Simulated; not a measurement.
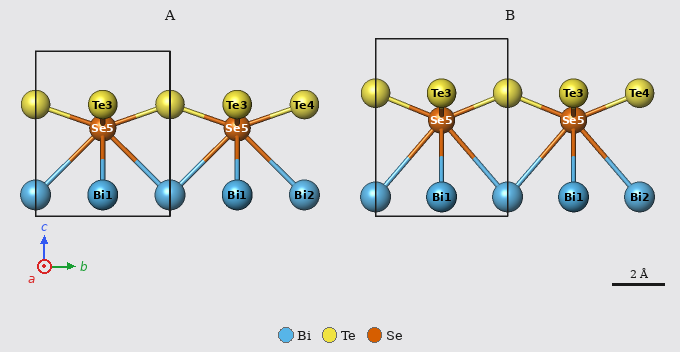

Two geometries of crystalline Bi₂Te₂Se (a generated structure, set up in P4mm) (coarse preliminary run), drawn at one scale. One is the start of a relaxation, the other its converged end. Style: ball-and-stick. Shown: the cell of the calculation, repeated 1 × 2 × 1 with one cell outlined, along the a axis.

Method: DFT PBE, scalar-relativistic, plane waves, PAW. Settings: plane-wave cutoff 420 eV; k-point mesh 4 × 4 × 4; occupations gaussian; smearing width 0.1 eV; no spin polarisation; cell and atoms relaxed; force threshold 0.04 eV/Å; at most 70 steps.

**Which of the two is the end point?**

Structure A is the relaxed one. The largest moves relative to the cell, 0.13 Å, are those of Bi1 and Bi2. Bi1 goes along +c. Largest moves by element: Bi 0.13 Å, Te 0.11 Å, Se 0.05 Å. The drawn cell changes as follows: a = b 5.175 → 5.270 Å (+1.8 %), c 6.957 → 6.473 Å (−7.0 %); the volume changes by −3.5 %. Among the contacts that change: Bi1–Se5 3.971 → 3.719 Å. Among the angles between lasting bonds that change: Se5–Te3–Se5 135.7° → 141.5°, Te3–Se5–Te3 135.7° → 141.5°. The space group stays P4mm (No. 99). The energy falls by 12.2 meV per atom in 3 accepted moves (5 points after the start). Largest force component: 0.09 eV/Å at the start, 0.014 eV/Å at the end. The pressure goes from 0.12 to 0.09 GPa. The line search rejected the trial step at point 3 of the run, counted from 0. At 1 point the geometry stayed and the basis and grid were re-selected for the new cell (energy shift of 0.2 meV per atom at most each time). Cost: 100 s on 1 thread of Arm Neoverse V1 (shared host), peak memory 0.46 GiB.

Limits of the set-up: layers or molecules are held without a dispersion correction, so any spacing between them is unreliable.
